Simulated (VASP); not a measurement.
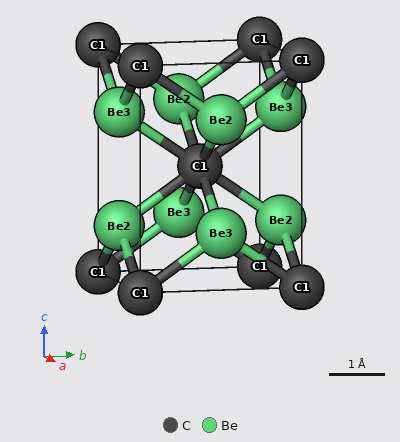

The structure as given in the input (ball-and-stick view of the cell 2 times as large as that of the calculation, set on its symmetry axes, seen slightly off an axis; atoms are numbered from 1 in the order of the input). An atom can appear more than once, as a periodic image. Near neighbours in the periodic cell (some may lie outside the picture): C has 8 Be at 1.85 Å; Be has 4 C at 1.85 Å.

## Band-structure calculation of Be2C

The run: band-structure calculation of Be2C (I4/mmm, 3 atoms in the cell). Method and program: DFT, r2SCAN, plane waves, PAW (VASP 6.6.1).

The structure was built on a prototype by a generator. The geometry comes from this level: r2SCAN (a point of a series of strains). It belongs to a series of runs on one base structure; here: uniaxial_x strain -3.0%.

## OSZICAR
```
N       E                     dE             d eps       ncg     rms          rms(c)
DAV:   1     0.371956396149E+00    0.37196E+00   -0.40046E+03  2252   0.683E+02
DAV:   2    -0.209122161995E+02   -0.21284E+02   -0.19631E+02  2920   0.124E+02
DAV:   3    -0.216235179480E+02   -0.71130E+00   -0.70897E+00  2952   0.176E+01
DAV:   4    -0.216269015714E+02   -0.33836E-02   -0.33829E-02  2620   0.141E+00
DAV:   5    -0.216269159441E+02   -0.14373E-04   -0.14373E-04  2876   0.832E-02    0.527E+00
DAV:   6    -0.193549156652E+02    0.22720E+01   -0.25628E+00  2523   0.823E+00    0.261E+00
DAV:   7    -0.194011134061E+02   -0.46198E-01   -0.29558E-01  2758   0.349E+00    0.148E+00
DAV:   8    -0.194310014384E+02   -0.29888E-01   -0.35954E-02  2347   0.161E+00    0.179E-01
DAV:   9    -0.194310674124E+02   -0.65974E-04   -0.29166E-04  2832   0.144E-01    0.656E-02
DAV:  10    -0.194311541299E+02   -0.86718E-04   -0.12711E-04  2382   0.108E-01    0.576E-03
DAV:  11    -0.194311508805E+02    0.32494E-05   -0.35088E-06  2786   0.134E-02    0.240E-03
DAV:  12    -0.194311484598E+02    0.24207E-05   -0.39247E-07  2627   0.584E-03    0.505E-04
DAV:  13    -0.194311484391E+02    0.20683E-07   -0.77503E-09  1448   0.663E-04
   1 F= -.19431148E+02 E0= -.19431148E+02  d E =-.441731-101
       N       E                     dE             ncg
DAV:   1     0.898500469919E+03   -0.21061E+04      154
DAV:   2     0.733267771693E+03   -0.16523E+03      203
DAV:   3     0.728138668938E+03   -0.51291E+01      203
DAV:   4     0.728121031429E+03   -0.17638E-01      197
DAV:   5     0.728120946235E+03   -0.85194E-04      192
DAV:   6     0.728120945462E+03   -0.77238E-06      221
DAV:   7     0.728120945455E+03   -0.68067E-08      186
```

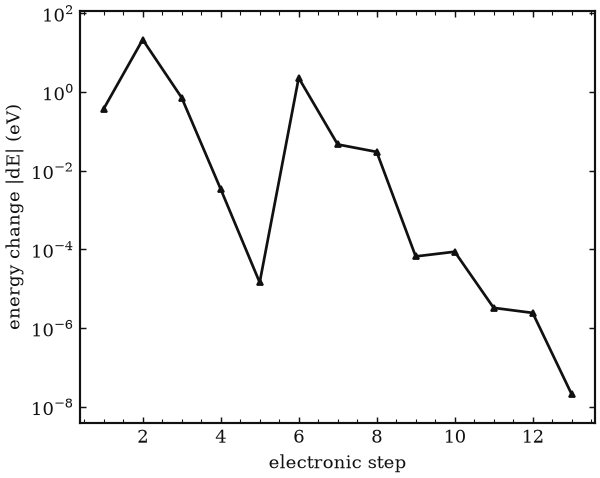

Convergence of the self-consistent field: energy change |dE| against the electronic step. It takes 13 electronic steps. The density is held fixed in the first few steps, and dE rises again when its update begins.

## Parts of OUTCAR
```
k-points           NKPTS =    102   k-points in BZ     NKDIM =    102   number of bands    NBANDS=     11

   NELECT =       8.0000    total number of electrons

   dimension x,y,z NGX =    24 NGY =   24 NGZ =   24
   dimension x,y,z NGXF=    48 NGYF=   48 NGZF=   48

  energy-cutoff  :      520.00
  volume of cell :       19.56
      direct lattice vectors                 reciprocal lattice vectors
     0.000000000  2.160485638  2.160485638    -0.238587060  0.231429449  0.231429449
     2.095671069  0.000000000  2.160485638     0.238587060 -0.231429449  0.231429449
     2.095671069  2.160485638  0.000000000     0.238587060  0.231429449 -0.231429449

 k-points in reciprocal lattice and weights: KPOINTS created by Atomic Simulation Env
   0.00000000  0.00000000  0.00000000       0.001
   0.10000000 -0.00000000 -0.00000000       0.008
   0.20000000 -0.00000000 -0.00000000       0.008
   0.30000000  0.00000000  0.00000000       0.008
   0.40000000 -0.00000000 -0.00000000       0.008
   0.50000000 -0.00000000 -0.00000000       0.004
   0.10000000  0.10000000  0.00000000       0.004
   0.20000000  0.10000000 -0.00000000       0.016
   0.30000000  0.10000000 -0.00000000       0.016
   0.40000000  0.10000000 -0.00000000       0.016
   0.50000000  0.10000000 -0.00000000       0.016
  -0.40000000  0.10000000  0.00000000       0.016
  -0.30000000  0.10000000  0.00000000       0.016
  -0.20000000  0.10000000  0.00000000       0.016
  -0.10000000  0.10000000  0.00000000       0.008
   0.20000000  0.20000000  0.00000000       0.004
   0.30000000  0.20000000  0.00000000       0.016
   0.40000000  0.20000000  0.00000000       0.016
   0.50000000  0.20000000  0.00000000       0.016
  -0.40000000  0.20000000  0.00000000       0.016
  -0.30000000  0.20000000  0.00000000       0.016
  -0.20000000  0.20000000  0.00000000       0.008
   0.30000000  0.30000000  0.00000000       0.004
   0.40000000  0.30000000 -0.00000000       0.016
   0.50000000  0.30000000 -0.00000000       0.016
  -0.40000000  0.30000000  0.00000000       0.016
  -0.30000000  0.30000000 -0.00000000       0.008
   0.40000000  0.40000000  0.00000000       0.004
   0.50000000  0.40000000  0.00000000       0.016
  -0.40000000  0.40000000  0.00000000       0.008
   0.50000000  0.50000000  0.00000000       0.002
   0.00000000  0.10000000  0.10000000       0.002
   0.20000000  0.10000000  0.10000000       0.004
   0.30000000  0.10000000  0.10000000       0.008
   0.40000000  0.10000000  0.10000000       0.008
   0.50000000  0.10000000  0.10000000       0.008
  -0.40000000  0.10000000  0.10000000       0.008
  -0.30000000  0.10000000  0.10000000       0.008
  -0.20000000  0.10000000  0.10000000       0.008
  -0.10000000  0.10000000  0.10000000       0.008
   0.30000000  0.20000000  0.10000000       0.008
   0.40000000  0.20000000  0.10000000       0.016
   0.50000000  0.20000000  0.10000000       0.016
  -0.40000000  0.20000000  0.10000000       0.016
  -0.30000000  0.20000000  0.10000000       0.016
  -0.20000000  0.20000000  0.10000000       0.016
  -0.10000000  0.20000000  0.10000000       0.008
   0.20000000  0.30000000  0.10000000       0.008
   0.40000000  0.30000000  0.10000000       0.008
   0.50000000  0.30000000  0.10000000       0.016
  -0.40000000  0.30000000  0.10000000       0.016
  -0.30000000  0.30000000  0.10000000       0.016
  -0.20000000  0.30000000  0.10000000       0.008
   0.20000000  0.40000000  0.10000000       0.016
   0.30000000  0.40000000  0.10000000       0.008
   0.50000000  0.40000000  0.10000000       0.008
  -0.40000000  0.40000000  0.10000000       0.016
  -0.30000000  0.40000000  0.10000000       0.008
   0.20000000  0.50000000  0.10000000       0.016
   0.30000000  0.50000000  0.10000000       0.016
   0.40000000  0.50000000  0.10000000       0.008
  -0.40000000  0.50000000  0.10000000       0.004
   0.20000000 -0.40000000  0.10000000       0.008
   0.30000000 -0.40000000  0.10000000       0.016
   0.40000000 -0.40000000  0.10000000       0.016
   0.50000000 -0.40000000  0.10000000       0.004
   0.30000000 -0.30000000  0.10000000       0.016
   0.40000000 -0.30000000  0.10000000       0.008
   0.30000000 -0.20000000  0.10000000       0.008
   0.00000000  0.20000000  0.20000000       0.002
   0.40000000  0.20000000  0.20000000       0.004
   0.50000000  0.20000000  0.20000000       0.008
  -0.40000000  0.20000000  0.20000000       0.008
  -0.30000000  0.20000000  0.20000000       0.008
  -0.20000000  0.20000000  0.20000000       0.008
  -0.10000000  0.20000000  0.20000000       0.008
   0.50000000  0.30000000  0.20000000       0.008
  -0.40000000  0.30000000  0.20000000       0.016
  -0.30000000  0.30000000  0.20000000       0.016
  -0.20000000  0.30000000  0.20000000       0.016
  -0.10000000  0.30000000  0.20000000       0.008
  -0.40000000  0.40000000  0.20000000       0.008
  -0.30000000  0.40000000  0.20000000       0.016
  -0.20000000  0.40000000  0.20000000       0.008
  -0.30000000  0.50000000  0.20000000       0.004
   0.40000000 -0.40000000  0.20000000       0.008
   0.40000000 -0.30000000  0.20000000       0.008
   0.50000000 -0.30000000  0.20000000       0.004
   0.00000000  0.30000000  0.30000000       0.002
  -0.40000000  0.30000000  0.30000000       0.004
  -0.30000000  0.30000000  0.30000000       0.008
  -0.20000000  0.30000000  0.30000000       0.008
  -0.10000000  0.30000000  0.30000000       0.008
  -0.30000000  0.40000000  0.30000000       0.008
  -0.20000000  0.40000000  0.30000000       0.016
  -0.10000000  0.40000000  0.30000000       0.008
  -0.20000000  0.50000000  0.30000000       0.004
   0.00000000  0.40000000  0.40000000       0.002
  -0.20000000  0.40000000  0.40000000       0.004
  -0.10000000  0.40000000  0.40000000       0.008
  -0.10000000  0.50000000  0.40000000       0.004
   0.00000000  0.50000000  0.50000000       0.001

 E-fermi :   8.3853

 k-point     1 :       0.0000    0.0000    0.0000
  band No.  band energies     occupation
      1      -8.1428      2.00000
      2       7.9850      2.00000
      3       7.9850      2.00000
      4       8.2365      2.00000
      5      12.4370      0.00000
      6      12.9258      0.00000
      7      12.9258      0.00000
      8      15.8943      0.00000
      9      22.3190      0.00000
     10      22.3190      0.00000
     11      23.6476      0.00000

 k-point     2 :       0.1000   -0.0000   -0.0000
  band No.  band energies     occupation
      1      -7.9712      2.00000
      2       6.6634      2.00000
      3       7.6545      2.00000
      4       7.8515      2.00000
      5      12.9962      0.00000
      6      13.3817      0.00000
      7      13.7623      0.00000
      8      16.2869      0.00000
      9      21.0457      0.00000
     10      21.6002      0.00000
     11      23.3370      0.00000

 k-point     3 :       0.2000   -0.0000   -0.0000
  band No.  band energies     occupation
      1      -7.4638      2.00000
      2       4.1780      2.00000
      3       7.0015      2.00000
      4       7.2494      2.00000
      5      13.8663      0.00000
      6      14.0795      0.00000
      7      14.8236      0.00000
      8      17.3177      0.00000
      9      20.1849      0.00000
     10      20.4810      0.00000
     11      24.3647      0.00000

 k-point     4 :       0.3000    0.0000    0.0000
  band No.  band energies     occupation
      1      -6.6542      2.00000
      2       1.7224      2.00000
      3       6.4149      2.00000
      4       6.7320      2.00000
      5      14.0694      0.00000
      6      14.1541      0.00000
      7      15.5244      0.00000
      8      18.3039      0.00000
      9      20.8813      0.00000
     10      21.0975      0.00000
     11      25.7568      0.00000

 k-point     5 :       0.4000   -0.0000   -0.0000
  band No.  band energies     occupation
      1      -5.6751      2.00000
      2      -0.3006      2.00000
      3       6.0394      2.00000
      4       6.4118      2.00000
      5      13.6709      0.00000
      6      13.9153      0.00000
      7      15.9772      0.00000
      8      18.9101      0.00000
      9      22.5928      0.00000
     10      23.1561      0.00000
     11      26.7968      0.00000

 [... the levels of 96 k-points are left out ...]

 k-point   102 :       0.0000    0.5000    0.5000
  band No.  band energies     occupation
      1      -4.1088      2.00000
      2       1.0740      2.00000
      3       2.7916      2.00000
      4       2.7916      2.00000
      5       9.3114      0.00000
      6      14.0986      0.00000
      7      22.9360      0.00000
      8      22.9360      0.00000
      9      25.6193      0.00000
     10      25.8101      0.00000
     11      25.8101      0.00000

  Total        2.4717088      0.1794947      0.1794947      0.0000000      0.0000000     -0.0000000
  in kB      202.4193440     14.6996300     14.6996300      0.0000000      0.0000000     -0.0000000
  external PRESSURE =      77.2728680 kB  Pullay stress =       0.0000000 kB

 POSITION                                       TOTAL-FORCE (eV/Angst)
 -----------------------------------------------------------------------------------
      0.00000      0.00000      0.00000         0.000000     -0.000000     -0.000000
      1.04784      1.08024      1.08024         0.000000     -0.000000     -0.000000
      3.14351      3.24073      3.24073         0.000000      0.000000      0.000000
 -----------------------------------------------------------------------------------
    total drift:                               -0.000000     -0.000000      0.000000

  FREE ENERGIE OF THE ION-ELECTRON SYSTEM (eV)
  ---------------------------------------------------
  free  energy   TOTEN  =       -19.4311484391 eV

  energy  without entropy=      -19.4311484391  energy(sigma->0) =      -19.43114844
```

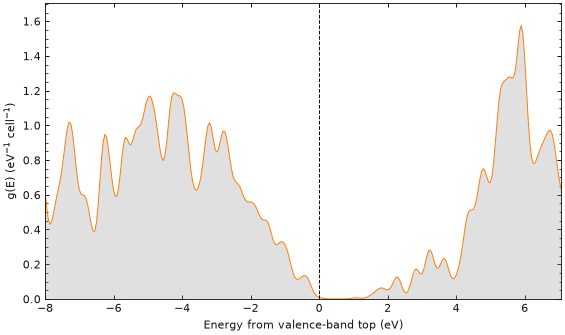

Density of states (the curve is built from the levels of the k mesh with Gaussians 0.3 eV wide, which also blur the band edges), with energies from the valence-band top. There is a gap of 1.07 eV on the k-point mesh. Small ripples come from the finite k-point mesh.

The run was set up as follows.

## INCAR
```
ENCUT = 520.000000
SIGMA = 0.010000
EDIFF = 1.00e-07
ALGO = Normal
METAGGA = R2SCAN
PREC = Accurate
IBRION = -1
ISIF = 2
ISMEAR = 0
NBANDS = 11
NELM = 120
NSW = 0
LASPH = .TRUE.
LCHARG = .FALSE.
LWAVE = .FALSE.
LREAL = .FALSE.
```

## KPOINTS
```
KPOINTS created by Atomic Simulation Environment
0
Gamma
10 10 10
0 0 0
```

## KPOINTS_OPT
```
special points
7
Reciprocal
0.0000000000 0.0000000000 0.0000000000 1
0.5000000000 0.0000000000 0.5000000000 1
0.6250000000 0.2500000000 0.6250000000 1
0.3750000000 0.3750000000 0.7500000000 1
0.5000000000 0.5000000000 0.5000000000 1
0.5000000000 0.2500000000 0.7500000000 1
0.0000000000 0.5000000000 0.5000000000 1
```

## POSCAR
```
C  Be
 1.0000000000000000
     0.0000000000000000    2.1604856385000000    2.1604856385000000
     2.0956710692999998    0.0000000000000000    2.1604856385000000
     2.0956710692999998    2.1604856385000000    0.0000000000000000
 C   Be
   1   2
Cartesian
  0.0000000000000000  0.0000000000000000  0.0000000000000000
  1.0478355346499999  1.0802428192500000  1.0802428192500000
  3.1435066039499997  3.2407284577500000  3.2407284577500000
```

Launch command:
```bash
mpirun -np 1 vasp_std
```

## Results in brief

| quantity | value |
| --- | --- |
| outcome | converged |
| space group (tolerance 0.01 Å) | I4/mmm (139) |
| electrons treated | 8 |
| free energy | −19.4311 eV |
| Fermi energy | 8.385 eV |
| band gap | 1.07 eV |
| pressure | 7.73 GPa |
| largest force (length of the vector) | under 0.001 eV/Å |
| hardware | 1 CPU thread, shared host |
| wall time | 45 s |
| peak memory | 0.16 GiB |

Hardware used: one MPI rank of Intel Xeon Platinum 8488C. The machine was shared with other jobs.
